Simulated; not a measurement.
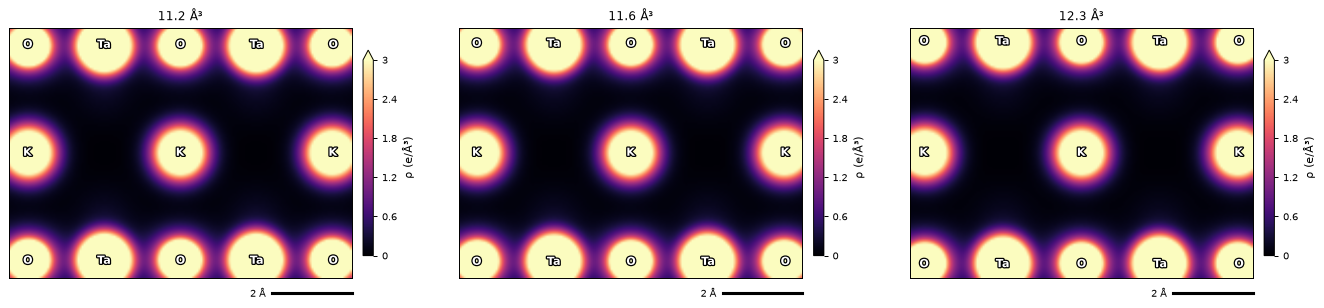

KTaO3. The valence charge density (pseudo) of cells scaled evenly to different volumes (given per atom above each panel), on the (011̄) plane of each (indices in the axes of the cell below), at one length scale and on one colour scale.

Started from the cubic perovskite prototype, which need not be the ambient phase.

Theory: DFT, r2SCAN, plane waves, PAW.

Core electrons are frozen (PAW), and the valence fields are smoothed inside the atomic spheres.

The largest cell:

```
K Ta O
1.0
     3.95023    0.00000    0.00000
     0.00000    3.95023    0.00000
     0.00000    0.00000    3.95023
K Ta O
1 1 3
Direct
  0.00000 0.00000 0.00000
  0.50000 0.50000 0.50000
  0.50000 0.50000 0.00000
  0.50000 0.00000 0.50000
  0.00000 0.50000 0.50000
```

| volume (Å³/atom) | Ta–O contact in the plane (Å) | ρ at its midpoint (e/Å³) | pressure (GPa) | gap on the mesh (eV) | 
| --- | --- | --- | --- | --- |
| 11.24 | 1.915 | 1.058 | 33.5 | 2.93 | 
| 11.60 | 1.935 | 1.004 | 23.4 | 2.85 | 
| 11.96 | 1.955 | ? | ? | ? | 
| 12.33 | 1.975 | 0.906 | 6.7 | 2.70 | 

What values belong in the row with question marks?

Over the known rows ln ρ falls by 2.58 per Å of Ta–O distance (a least-squares line), which gives 0.954 e/Å³ at 1.955 Å; the calculation gives 0.953 e/Å³. For the pressure, a straight line in volume between the neighbouring rows gives 15.2 GPa; the calculation gives 14.5, lower because pressure rises ever faster on compression. For the gap on the mesh, a straight line in volume between the neighbouring rows gives 2.78 eV; the calculation gives 2.78.

Timing: 4 timed runs behind this (r2SCAN single point; inputs of 5 atoms) took 1.9 to 2.3 s of wall time each, on 2 threads of AMD EPYC 7R13 (Zen 3). Launch command: `dft run input.yaml --threads 2 --pin off --max-ram 20275MiB --backend cpu --events-out ev --progress --plain --runs-dir out`. The hosts were shared, so the times are rough. The program was a development build.
